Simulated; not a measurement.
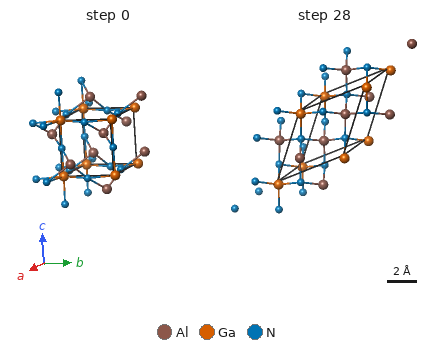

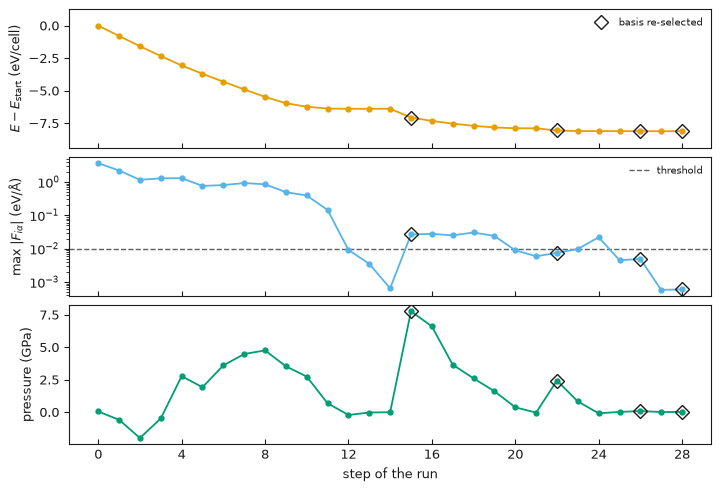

First and last geometry of a relaxation of crystalline Al$_{2}$GaN$_{3}$ (built on the Li2GaCu3-166 type type), with the history of the run. Style: ball-and-stick. Shown: the cell of the calculation, slightly off an axis.

Case: shaken.

Level of theory: DFT, PBEsol, plane waves, PAW. Set-up: plane-wave cutoff 420 eV; k-point mesh 4 × 4 × 4; occupations fermi dirac; smearing width 0.05 eV; no spin polarisation; cell and atoms relaxed; force threshold 0.01 eV/Å; at most 120 steps.

Question: Did the run converge, and what did it change?

Answer: It converged. The largest moves relative to the cell, 0.95 Å, are those of N atoms. By element the largest moves are N 0.95 Å, Al 0.42 Å, Ga 0.24 Å. The volume changes by −5.6 %, with a 4.023 → 3.130 Å (−22.2 %), b 4.175 → 5.411 Å (+29.6 %), c 4.176 → 5.411 Å (+29.6 %), α 81.7° → 48.1°, β 82.1° → 106.8°, γ 83.9° → 106.8°. Some distances before and after: Al–N 1.719 → 3.673 Å, Ga–N 2.081 → 3.626 Å, Al–N 2.144 → 3.673 Å, Ga–N 2.206 → 3.626 Å. New near contacts form: Al–N (2.76 → 1.89 Å), Al–N (2.96 → 1.90 Å), Al–N (3.01 → 1.90 Å), Al–N (3.03 → 1.89 Å). Near contacts open: Al–N (1.72 → 3.67 Å), Al–N (2.14 → 3.67 Å), Ga–N (2.08 → 3.63 Å), Ga–N (2.21 → 3.63 Å). Among the angles between lasting bonds that change: Al–N–Al 176.1° → 110.4°, Al–N–Al 172.5° → 110.4°, N–Ga–N 157.6° → 107.1°. The space group (tolerance 0.01 Å) goes from P1 (No. 1) to Imm2 (No. 44). After 24 accepted moves (28 points after the start) the energy has fallen by 8.108 eV per cell of the calculation. Largest force component: 3.7 eV/Å at the start, 0.0006 eV/Å at the end. The pressure goes from 0.05 to 0.01 GPa. At 4 points the geometry stayed and the basis and grid were re-selected for the new cell (energy shift of 0.670 eV per cell of the calculation at most each time).

```json
{"step": "0", "E − E(0), meV/atom": "0.00", "largest force component, eV/Å": "3.6627", "pressure, GPa": "0.05", "volume, Å³/atom": "11.409", "note": ""}
{"step": "1", "E − E(0), meV/atom": "-132.09", "largest force component, eV/Å": "2.2107", "pressure, GPa": "-0.59", "volume, Å³/atom": "11.111", "note": ""}
{"step": "2", "E − E(0), meV/atom": "-262.95", "largest force component, eV/Å": "1.1630", "pressure, GPa": "-1.99", "volume, Å³/atom": "10.759", "note": ""}
{"step": "3", "E − E(0), meV/atom": "-388.89", "largest force component, eV/Å": "1.2865", "pressure, GPa": "-0.49", "volume, Å³/atom": "10.125", "note": ""}
{"step": "4", "E − E(0), meV/atom": "-509.80", "largest force component, eV/Å": "1.3030", "pressure, GPa": "2.77", "volume, Å³/atom": "9.542", "note": ""}
{"step": "5", "E − E(0), meV/atom": "-616.36", "largest force component, eV/Å": "0.7613", "pressure, GPa": "1.92", "volume, Å³/atom": "9.455", "note": ""}
{"step": "6", "E − E(0), meV/atom": "-717.70", "largest force component, eV/Å": "0.8089", "pressure, GPa": "3.60", "volume, Å³/atom": "9.452", "note": ""}
{"step": "7", "E − E(0), meV/atom": "-815.63", "largest force component, eV/Å": "0.9289", "pressure, GPa": "4.48", "volume, Å³/atom": "9.536", "note": ""}
{"step": "8", "E − E(0), meV/atom": "-912.09", "largest force component, eV/Å": "0.8534", "pressure, GPa": "4.76", "volume, Å³/atom": "9.613", "note": ""}
{"step": "9", "E − E(0), meV/atom": "-992.75", "largest force component, eV/Å": "0.4957", "pressure, GPa": "3.53", "volume, Å³/atom": "9.706", "note": ""}
{"step": "10", "E − E(0), meV/atom": "-1037.72", "largest force component, eV/Å": "0.3937", "pressure, GPa": "2.74", "volume, Å³/atom": "9.814", "note": ""}
{"step": "11", "E − E(0), meV/atom": "-1061.64", "largest force component, eV/Å": "0.1449", "pressure, GPa": "0.68", "volume, Å³/atom": "9.960", "note": ""}
{"step": "12", "E − E(0), meV/atom": "-1064.15", "largest force component, eV/Å": "0.0092", "pressure, GPa": "-0.22", "volume, Å³/atom": "10.009", "note": ""}
{"step": "13", "E − E(0), meV/atom": "-1064.19", "largest force component, eV/Å": "0.0035", "pressure, GPa": "-0.03", "volume, Å³/atom": "10.001", "note": ""}
{"step": "14", "E − E(0), meV/atom": "-1064.20", "largest force component, eV/Å": "0.0006", "pressure, GPa": "0.00", "volume, Å³/atom": "10.000", "note": ""}
{"step": "15", "E − E(0), meV/atom": "-1175.81", "largest force component, eV/Å": "0.0266", "pressure, GPa": "7.77", "volume, Å³/atom": "10.000", "note": "same geometry, new basis"}
{"step": "16", "E − E(0), meV/atom": "-1219.34", "largest force component, eV/Å": "0.0278", "pressure, GPa": "6.61", "volume, Å³/atom": "10.154", "note": ""}
{"step": "17", "E − E(0), meV/atom": "-1254.28", "largest force component, eV/Å": "0.0250", "pressure, GPa": "3.66", "volume, Å³/atom": "10.361", "note": ""}
{"step": "18", "E − E(0), meV/atom": "-1281.92", "largest force component, eV/Å": "0.0305", "pressure, GPa": "2.60", "volume, Å³/atom": "10.472", "note": ""}
{"step": "19", "E − E(0), meV/atom": "-1302.89", "largest force component, eV/Å": "0.0240", "pressure, GPa": "1.62", "volume, Å³/atom": "10.555", "note": ""}
{"step": "20", "E − E(0), meV/atom": "-1313.59", "largest force component, eV/Å": "0.0089", "pressure, GPa": "0.37", "volume, Å³/atom": "10.618", "note": ""}
{"step": "21", "E − E(0), meV/atom": "-1314.38", "largest force component, eV/Å": "0.0059", "pressure, GPa": "-0.04", "volume, Å³/atom": "10.631", "note": ""}
{"step": "22", "E − E(0), meV/atom": "-1342.04", "largest force component, eV/Å": "0.0075", "pressure, GPa": "2.44", "volume, Å³/atom": "10.631", "note": "same geometry, new basis"}
{"step": "23", "E − E(0), meV/atom": "-1349.73", "largest force component, eV/Å": "0.0098", "pressure, GPa": "0.82", "volume, Å³/atom": "10.725", "note": ""}
{"step": "24", "E − E(0), meV/atom": "-1350.33", "largest force component, eV/Å": "0.0220", "pressure, GPa": "-0.09", "volume, Å³/atom": "10.774", "note": ""}
{"step": "25", "E − E(0), meV/atom": "-1350.36", "largest force component, eV/Å": "0.0045", "pressure, GPa": "0.02", "volume, Å³/atom": "10.768", "note": ""}
{"step": "26", "E − E(0), meV/atom": "-1351.31", "largest force component, eV/Å": "0.0049", "pressure, GPa": "0.09", "volume, Å³/atom": "10.768", "note": "same geometry, new basis"}
{"step": "27", "E − E(0), meV/atom": "-1351.32", "largest force component, eV/Å": "0.0006", "pressure, GPa": "0.01", "volume, Å³/atom": "10.772", "note": ""}
{"step": "28", "E − E(0), meV/atom": "-1351.34", "largest force component, eV/Å": "0.0006", "pressure, GPa": "0.01", "volume, Å³/atom": "10.772", "note": "same geometry, new basis"}
```

Cost: the PBEsol relaxation behind this (6 atoms in its input) took 1.9 min of wall time on 2 threads of Arm Neoverse V1, with a peak memory of 0.41 GiB. Launch command: `dft run input.yaml --threads 2 --pin off --max-ram 2211MiB --backend cpu --events-out ev --progress --plain --runs-dir out`. The host was shared, so the time is rough. The program was a development build.
